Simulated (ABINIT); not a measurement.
Geometry relaxation, with input and output: GePd (part 3 of 3)

Continued. System: GePd (2 atoms in the cell). Method: Kohn-Sham DFT of a periodic cell, PBEsol, unnamed-code PAW PBE default generated set, frozen core, no spin polarisation (ABINIT 10.8.3); cutoff 419.06 eV, 6×6×6 k-mesh, fermi-dirac of 0.05 eV. The structure was built on a prototype by a generator; it need not be a known phase.

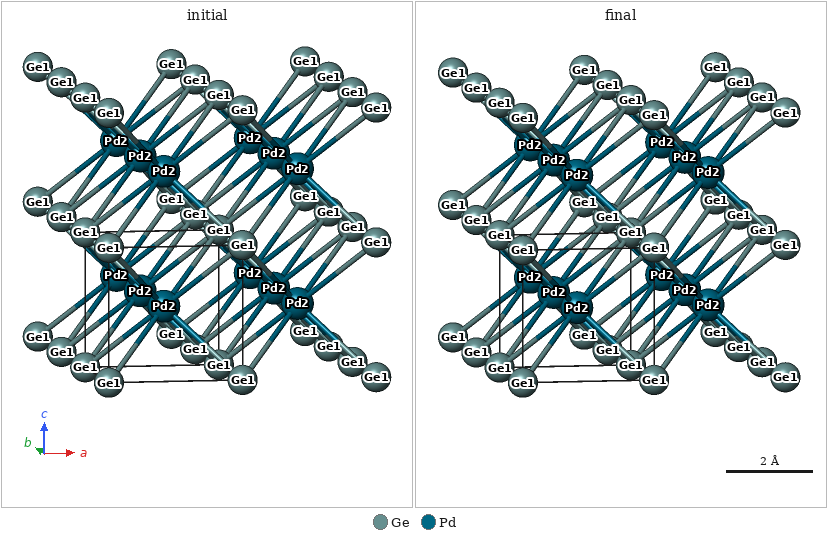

*Before (left) and after (right) the relaxation, at one scale (ball-and-stick view of the cell of the calculation, repeated 2 × 3 × 2, seen slightly off an axis).*

No atom moves by more than 0.005 Å relative to the cell. Cell: a = b = c 3.172 → 3.114 Å (−1.8 %). Volume −5.3 %. Among the contacts that change: Ge1–Pd2 2.747 → 2.697 Å. The space group stays Pm-3m (No. 221). After 4 geometry steps the energy has fallen by 18.0 meV per atom. All forces vanish by symmetry, so only the cell relaxes. (Atoms are counted from 1 in the order of the input.)

The run was set up as follows.

Input file
```
# Pseudopotentials
pp_dirpath "./"
pseudos "Ge.GGA_PBE-dft.xml, Pd.GGA_PBE-dft.xml"

# Structure
acell 3.17167 3.17167 3.17167 Angstrom
rprim
     1.0000000000     0.0000000000     0.0000000000
     0.0000000000     1.0000000000     0.0000000000
     0.0000000000     0.0000000000     1.0000000000
ntypat 2
znucl 32 46
natom 2
typat 1 2
chkprim 0
chksymtnons 0
tolsym 1.0e-6
xred
            0.0            0.0            0.0
            1/2            1/2            1/2

# Plane-wave basis
ecut 15.4
pawecutdg 30.8
pawxcdev 0
pawovlp -1
ecutsm 0.5

# k points
kptopt 1
ngkpt 6 6 6
nshiftk 1
shiftk 0.0 0.0 0.0

# Exchange and correlation
ixc -116133

# Bands and occupations
nband 20
occopt 3
tsmear 0.05 eV

# SCF cycle
nstep 80
tolvrs 1.0e-10

# Output
iomode 3
prteig 0
prtebands 0
prtwf 0
prtden 0

# Relaxation
ionmov 2
optcell 2
ntime 50
tolmxf 2.0e-5
dilatmx 1.08
```

Run as:
```bash
abinit run.abi > log 2>&1
```

Summary

- outcome: converged
- space group (tolerance 0.01 Å): Pm-3m (221)
- electrons treated: 32
- free energy: −6104.8612 eV
- Fermi energy: 8.502 eV
- gap on the k-point mesh: none (metallic)
- pressure: 0.00 GPa
- final volume: 30.21 Å³
- largest force (length of the vector) at the end: under 0.001 eV/Å
- final cell: a = 3.114 Å, b = 3.114 Å, c = 3.114 Å, α = 90.00°, β = 90.00°, γ = 90.00°
- hardware: 1 thread of AMD EPYC (Zen 5), 32 GiB of memory available, shared host
- wall time: 97 s
- peak memory: 0.23 GiB
